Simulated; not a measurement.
# Run report: B$_{48}$N$_{48}$H (charge +1), single-point calculation (part 2 of 2)

The same run, continued: B$_{48}$N$_{48}$H (defect cell, 97 atoms in the cell, total charge +1); DFT, HSE06, PAW, plane waves; cutoff 420 eV, 1×1×1 k-mesh, Fermi–Dirac smearing of 0.01 eV.

### Output, continued
```
  k-point 0: bands = ["-11.6078", "-10.9293", "-10.6721", "-10.5301", "-10.0652", "-9.8543", "-9.7378", "-9.5215", "-9.2350", "-9.0936", ... 79 levels left out ..., "2.8326", "2.9688", "3.0116", "3.0572", "3.0856", "3.1248", "3.2647", "3.3601", "3.5382", "3.7819", "3.8685", "4.0118", "4.0560", "4.2483", "4.3375", "4.3919", "4.4521", "4.5263", "4.6506", "4.7019", "4.7571", "4.8067", "4.8295", "4.8670", "4.9470", "5.0437", "5.0861", "5.1081", "5.1483",
      "5.2132", "5.2635", "5.3031", "5.3553", "5.4105", "5.4337", "5.5461", "5.6030", "5.6260", "5.8648", "5.9307", "5.9927", "6.0266", "6.0502", "6.0627", "6.1128", "6.1289", "6.1772", "6.2156", "6.2514", "6.2829", "6.3155", "6.3521", "6.3917", "6.4482", "6.4724", "6.5274", "6.5624", "6.6195", "6.8004", "6.8629", "7.0337", "7.0598", "7.1020", "7.1493", "7.1889", "7.2212", "7.2541", "7.3131", "7.3210",
      "7.3559", "7.3707", "7.4025", "7.4179", "7.4589", "7.4883", "7.5746", "7.5975", "7.6324", "7.6711", "7.6889", "7.7043", "7.7416", "7.8168", "7.8820", "7.9227", "8.0126", "8.0662", "8.2711", "8.3209", "8.3358", "8.3880", "8.4249", "8.5221", "8.7497", "8.9721", "9.0064", "9.2067", "9.2542", "9.3034", "9.4135", "9.4579", "9.8733", "10.2119", "16.1570", "18.0304", "18.1751", "18.6914", "18.9042", "18.9635",
      "19.1078", "19.2127", "19.3090", "19.3654", "19.4180", "19.4703", "19.6270", "19.6555", "19.6848", "19.7306", "19.8150", "19.8887", "19.9400", "20.0152", "20.0574", "20.0941", "20.1342", "20.1852", "20.2329", "20.3265", "20.4041", "20.4988", "20.5718", "20.5943", "20.6680", "20.8343", "21.0198", "21.0904", "21.1110", "21.2288", "21.2876", "21.3142", "21.3895", "21.4658", "21.5507", "21.5970", "21.6215", "21.6987", "21.7600", "21.8208",
      "21.9078", "22.1013", "22.1574", "22.2032", "22.3009", "22.4226", "22.4849", "22.6003", "22.6474", "22.6680", "22.6982", "22.7352", "22.7641", "22.8437", "22.9019", "22.9362", "22.9669", "23.0072", "23.0323", "23.0547", "23.0857", "23.1231", "23.1575", "23.1925", "23.2679", "23.3405", "23.3809", "23.4232", "23.5192", "23.5314", "23.5600", "23.6109", "23.6455", "23.7219", "23.7510", "23.7845", "23.8658", "23.9617", "23.9766", "24.0716",
      "24.1205", "24.1489", "24.1836", "24.2301", "24.2874", "24.3377", "24.3976", "24.4488", "24.4848", "24.5690", "24.6574"]
--- Löwdin populations: 97 sites ---
  site symbol       q [e]
     0      B      2.6446
     1      B      2.6471
     2      B      2.6466
     3      B      2.6460
     4      B      2.6458
     5      B      2.6456
     6      B      2.6432
     7      B      2.6451
     8      B      2.6456
     9      B      2.6456
    10      B      2.6461
    11      B      2.6522
    12      B      2.6447
    13      B      2.6469
    14      B      2.6458
    15      B      2.6455
    16      B      2.6384
    17      B      2.6494
    18      B      2.6432
    19      B      2.6550
    20      B      2.6461
    21      B      2.6453
    22      B      2.6475
    23      B      2.6480
    24      B      2.6455
    25      B      2.6467
    26      B      2.6461
    27      B      2.6466
    28      B      2.6454
    29      B      2.6487
    30      B      2.6453
    31      B      2.6432
    32      B      2.6444
    33      B      2.6433
    34      B      2.6451
    35      B      2.6447
    36      B      2.6454
    37      B      2.6473
    38      B      2.6468
    39      B      2.6501
    40      B      2.6442
    41      B      2.6519
    42      B      2.6459
    43      B      2.6469
    44      B      2.6422
    45      B      2.5673
    46      B      2.6448
    47      B      2.6444
    48      N      5.3094
    49      N      5.3091
    50      N      5.3095
    51      N      5.3092
    52      N      5.3093
    53      N      5.3095
    54      N      5.3077
    55      N      5.3053
    56      N      5.3093
    57      N      5.3055
    58      N      5.3094
    59      N      5.3200
    60      N      5.3092
    61      N      5.3092
    62      N      5.3093
    63      N      5.3056
    64      N      5.3134
    65      N      5.3287
    66      N      5.3083
    67      N      5.3207
    68      N      5.3092
    69      N      5.3047
    70      N      5.3090
    71      N      5.3108
    72      N      5.3084
    73      N      5.3099
    74      N      5.3080
    75      N      5.3103
    76      N      5.3079
    77      N      5.3104
    78      N      5.3090
    79      N      5.3103
    80      N      5.3086
    81      N      5.3092
    82      N      5.3096
    83      N      5.3131
    84      N      5.3092
    85      N      5.3100
    86      N      5.3102
    87      N      5.3126
    88      N      5.3097
    89      N      5.3093
    90      N      5.3087
    91      N      5.3102
    92      N      5.3188
    93      N      5.3103
    94      N      5.3087
    95      N      5.3128
    96      H      0.6738
  spilling = 0.003902 (of n_electrons = 384.000000)
```

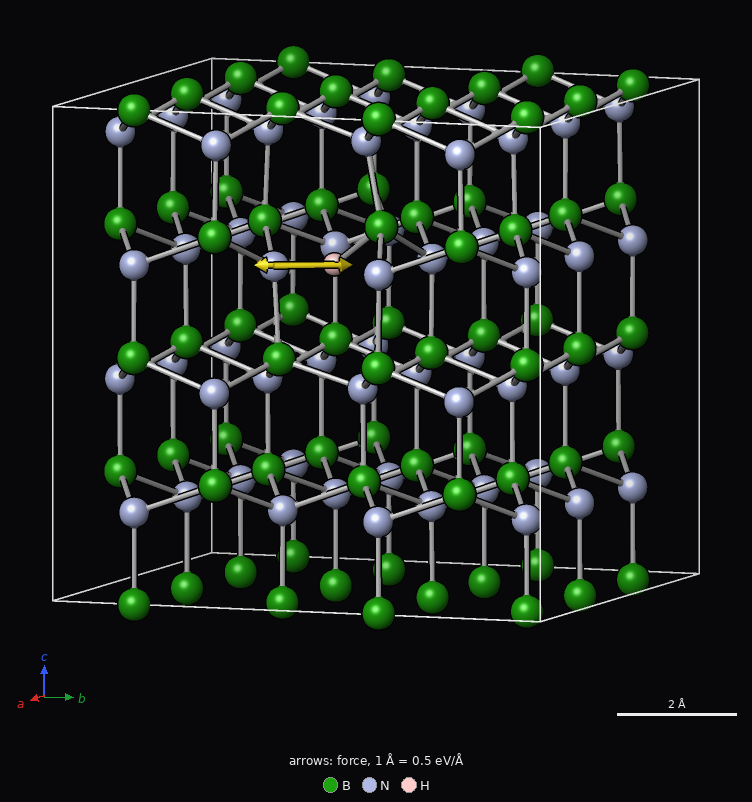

Fig. 1: Forces on the atoms as yellow arrows (ball-and-stick view of the cell of the calculation, seen slightly off an axis); the smallest are left out. The largest act on H97 (0.71 eV/Å); N66 (0.70 eV/Å). Atoms are counted from 1 in the order of the input and aren't labelled in the picture. 

The run was set up as follows.

### The input
```yaml
crystal:
  lattice:
    - [7.622990, 0.000000, 0.000000]
    - [0.000000, 8.802271, 0.000000]
    - [0.000000, 0.000000, 8.406582]
  atoms:
    - { symbol: B, position: [0.998346, 0.166857, 0.999358] }
    - { symbol: B, position: [0.998946, 0.165536, 0.498449] }
    - { symbol: B, position: [0.331546, 0.167392, 0.999850] }
    - { symbol: B, position: [0.331437, 0.166468, 0.499215] }
    - { symbol: B, position: [0.165557, 0.417452, 0.999846] }
    - { symbol: B, position: [0.165100, 0.416568, 0.498736] }
    - { symbol: B, position: [0.001956, 0.669320, 0.003215] }
    - { symbol: B, position: [0.998285, 0.666591, 0.498610] }
    - { symbol: B, position: [0.664842, 0.166226, 0.999756] }
    - { symbol: B, position: [0.663809, 0.164592, 0.498076] }
    - { symbol: B, position: [0.498016, 0.416920, 0.999583] }
    - { symbol: B, position: [0.498172, 0.416025, 0.498343] }
    - { symbol: B, position: [0.332032, 0.667619, 0.000902] }
    - { symbol: B, position: [0.331959, 0.666581, 0.500086] }
    - { symbol: B, position: [0.165958, 0.918191, 0.000734] }
    - { symbol: B, position: [0.165474, 0.916605, 0.499573] }
    - { symbol: B, position: [0.831715, 0.416236, 0.997843] }
    - { symbol: B, position: [0.832307, 0.409438, 0.490059] }
    - { symbol: B, position: [0.662781, 0.669218, 0.002528] }
    - { symbol: B, position: [0.665795, 0.667229, 0.497607] }
    - { symbol: B, position: [0.497587, 0.917932, 0.000790] }
    - { symbol: B, position: [0.497807, 0.916326, 0.499463] }
    - { symbol: B, position: [0.832016, 0.918125, 0.000944] }
    - { symbol: B, position: [0.832009, 0.916893, 0.499378] }
    - { symbol: B, position: [0.165190, 0.083510, 0.249388] }
    - { symbol: B, position: [0.165540, 0.084114, 0.749903] }
    - { symbol: B, position: [0.999297, 0.332798, 0.247112] }
    - { symbol: B, position: [0.001310, 0.332272, 0.750065] }
    - { symbol: B, position: [0.497860, 0.083308, 0.249324] }
    - { symbol: B, position: [0.496060, 0.082099, 0.749975] }
    - { symbol: B, position: [0.331603, 0.333297, 0.249109] }
    - { symbol: B, position: [0.331061, 0.333213, 0.749689] }
    - { symbol: B, position: [0.165496, 0.583396, 0.250178] }
    - { symbol: B, position: [0.166773, 0.583441, 0.751542] }
    - { symbol: B, position: [0.998641, 0.834137, 0.250304] }
    - { symbol: B, position: [0.001027, 0.838917, 0.751307] }
    - { symbol: B, position: [0.831675, 0.083579, 0.249163] }
    - { symbol: B, position: [0.831473, 0.083557, 0.749852] }
    - { symbol: B, position: [0.663893, 0.332542, 0.247104] }
    - { symbol: B, position: [0.659335, 0.323827, 0.749461] }
    - { symbol: B, position: [0.498289, 0.583332, 0.249893] }
    - { symbol: B, position: [0.497359, 0.583012, 0.752009] }
    - { symbol: B, position: [0.331740, 0.833517, 0.250229] }
    - { symbol: B, position: [0.331725, 0.833305, 0.750826] }
    - { symbol: B, position: [0.831864, 0.583256, 0.248953] }
    - { symbol: B, position: [0.837702, 0.621042, 0.766723] }
    - { symbol: B, position: [0.665006, 0.834160, 0.250009] }
    - { symbol: B, position: [0.663654, 0.839142, 0.751624] }
    - { symbol: N, position: [0.998436, 0.166670, 0.185796] }
    - { symbol: N, position: [0.998549, 0.166773, 0.686443] }
    - { symbol: N, position: [0.331620, 0.166982, 0.186685] }
    - { symbol: N, position: [0.331187, 0.167107, 0.686613] }
    - { symbol: N, position: [0.165269, 0.417033, 0.186256] }
    - { symbol: N, position: [0.164027, 0.417532, 0.686577] }
    - { symbol: N, position: [0.999045, 0.667255, 0.188130] }
    - { symbol: N, position: [0.000417, 0.669424, 0.688183] }
    - { symbol: N, position: [0.664828, 0.166335, 0.185911] }
    - { symbol: N, position: [0.662063, 0.162205, 0.686213] }
    - { symbol: N, position: [0.498198, 0.416891, 0.186095] }
    - { symbol: N, position: [0.498985, 0.416063, 0.686541] }
    - { symbol: N, position: [0.331967, 0.666829, 0.187626] }
    - { symbol: N, position: [0.332487, 0.666378, 0.687758] }
    - { symbol: N, position: [0.165346, 0.917012, 0.187412] }
    - { symbol: N, position: [0.166123, 0.917630, 0.687192] }
    - { symbol: N, position: [0.831591, 0.417043, 0.184670] }
    - { symbol: N, position: [0.827694, 0.397678, 0.676971] }
    - { symbol: N, position: [0.664982, 0.667217, 0.187755] }
    - { symbol: N, position: [0.666353, 0.669562, 0.688561] }
    - { symbol: N, position: [0.498246, 0.916847, 0.187357] }
    - { symbol: N, position: [0.497213, 0.916308, 0.687163] }
    - { symbol: N, position: [0.831880, 0.916992, 0.187280] }
    - { symbol: N, position: [0.832264, 0.917813, 0.687451] }
    - { symbol: N, position: [0.165058, 0.082820, 0.436629] }
    - { symbol: N, position: [0.165122, 0.084343, 0.936797] }
    - { symbol: N, position: [0.999730, 0.331584, 0.433630] }
    - { symbol: N, position: [0.998085, 0.334671, 0.935564] }
    - { symbol: N, position: [0.497649, 0.082493, 0.436403] }
    - { symbol: N, position: [0.497666, 0.083806, 0.936921] }
    - { symbol: N, position: [0.331541, 0.333380, 0.436521] }
    - { symbol: N, position: [0.331518, 0.334131, 0.936428] }
    - { symbol: N, position: [0.164931, 0.583268, 0.437744] }
    - { symbol: N, position: [0.165514, 0.584264, 0.937763] }
    - { symbol: N, position: [0.998202, 0.833019, 0.437477] }
    - { symbol: N, position: [0.999369, 0.835265, 0.938059] }
    - { symbol: N, position: [0.831598, 0.082877, 0.436501] }
    - { symbol: N, position: [0.831632, 0.083929, 0.936647] }
    - { symbol: N, position: [0.663629, 0.331197, 0.433369] }
    - { symbol: N, position: [0.664930, 0.333288, 0.935356] }
    - { symbol: N, position: [0.498941, 0.583236, 0.437742] }
    - { symbol: N, position: [0.498829, 0.583976, 0.937617] }
    - { symbol: N, position: [0.331656, 0.832826, 0.437463] }
    - { symbol: N, position: [0.331776, 0.833882, 0.937613] }
    - { symbol: N, position: [0.831995, 0.581200, 0.437739] }
    - { symbol: N, position: [0.832698, 0.588498, 0.938874] }
    - { symbol: N, position: [0.665363, 0.833174, 0.437299] }
    - { symbol: N, position: [0.664509, 0.835200, 0.937940] }
    - { symbol: H, position: [0.763057, 0.500853, 0.678795] }
  symmetry: { detect: false }
kpoints:
  mp_grid: { grid: [1, 1, 1], shift: [0.25, 0.25, 0.25] }
hamiltonian:
  xc: hse06
total_charge: 1
scf:
  occupations: { method: fermi_dirac, width: 0.01 }
output:
  forces: true
  eigenvalues: true
  populations: true
  charged_corrections: { epsilon: 7 }
  eigenstates: { kpoints: [[0.25, 0.25, 0.25]], e_range: [-6.0, 6.0], localisation: true }
```

Command:
```bash
dft run in.yaml --threads 8 --pin off --max-ram 17100MiB --runs-dir r --events-out ev --progress --plain
```

### Results in brief

| quantity | value |
| --- | --- |
| outcome | converged |
| electrons treated | 384 |
| free energy | −26061.4584 eV |
| Fermi energy | 13.184 eV |
| largest force (length of the vector) | 0.711 eV/Å |
| hardware | 8 threads of Arm Neoverse-V1, 18 GiB of memory available, shared host |
| wall time | 3 min (CPU time 23 min) |
| peak memory | 3.3 GiB |

### Remarks

The k-point mesh may be coarse for a cell of this size, so the results may not be converged.
